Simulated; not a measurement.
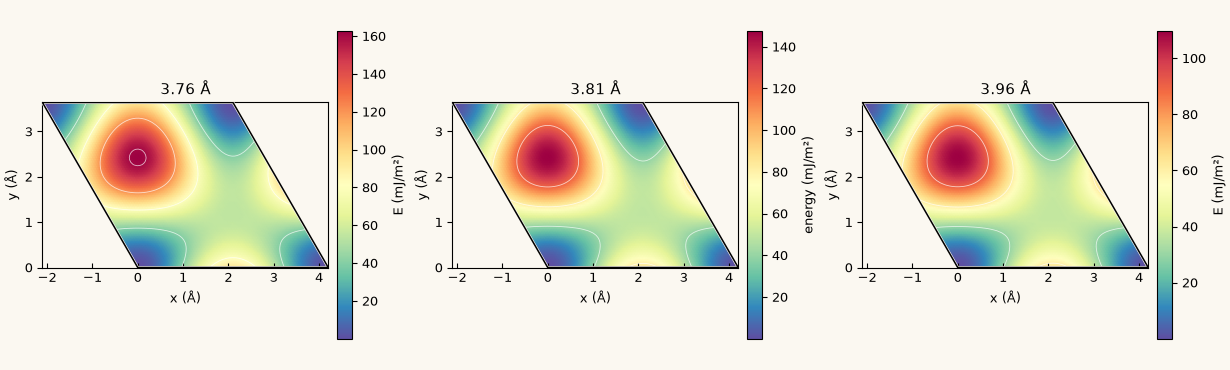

Three maps of one series, each from its own lowest grid point and on its own colour scale; the layer distance changes from map to map. A bilayer of two InP sheets of the honeycomb type (4 atoms in the cell). The upper layer of a bilayer is slid over the lower one; relaxed at each slide: nothing; the origin of the map has P4 above In1. Places are given modulo a cell vector. The map is drawn in real space over the plane of the slide. Grid: 9 × 9 points. Energies: mJ/m², counted from the lowest grid point. At a held distance the lowest stacking need not be the one that binds best once the distance relaxes. Level of theory: DFT PBE+D3(BJ), scalar-relativistic, plane waves, PAW. Settings: cutoff 420 eV, k-mesh 9×9×1, gaussian smearing 0.05 eV, no spin polarisation.

Drawn: a smooth colour map with a few white contour lines, the outline of one cell of the plane. Between grid points the surface is interpolated.

The span runs from the lowest to the highest grid point; passes are read from the interpolated surfaces.

| layer distance | lowest grid point | span (mJ/m²) | easiest pass (mJ/m²) |
| --- | --- | --- | --- |
| 3.76 Å | P above In | 163 | 55 |
| 3.81 Å | P above In | 147 | 50 |
| 3.96 Å | P above In | 110 | 38 |

Q: One more map of the series was computed, for the layer distance 4.36 Å. What do you expect for it?

A: A straight line of ln(span) against the layer distance through the 3 maps has the slope −2.0 per Å (a decay length of 0.51 Å) and gives 49.8 mJ/m² at 4.36 Å. The computed span is 49.3 mJ/m², below the fit by 1 %. The lowest grid point is P above In, as for 3.76 Å, 3.81 Å and 3.96 Å. The easiest pass out of the lowest well is about 18 mJ/m².

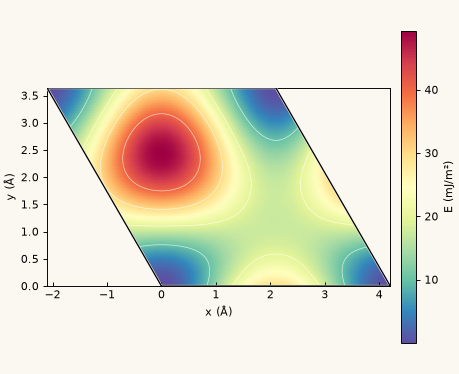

The map for 4.36 Å.

PAW datasets: the set soft_1.

Run times: 4 timed runs behind this (inputs of 4 atoms) took 4.3 to 5.7 min of wall time each, on one thread of Arm Neoverse V2 or Intel Xeon Platinum 8488C (Sapphire Rapids). Launch command: `dft run input.yaml --threads 1 --pin off --max-ram 3072MiB --backend cpu --events-out ev --progress --plain --runs-dir out`. The hosts were shared, and the program was a development build.
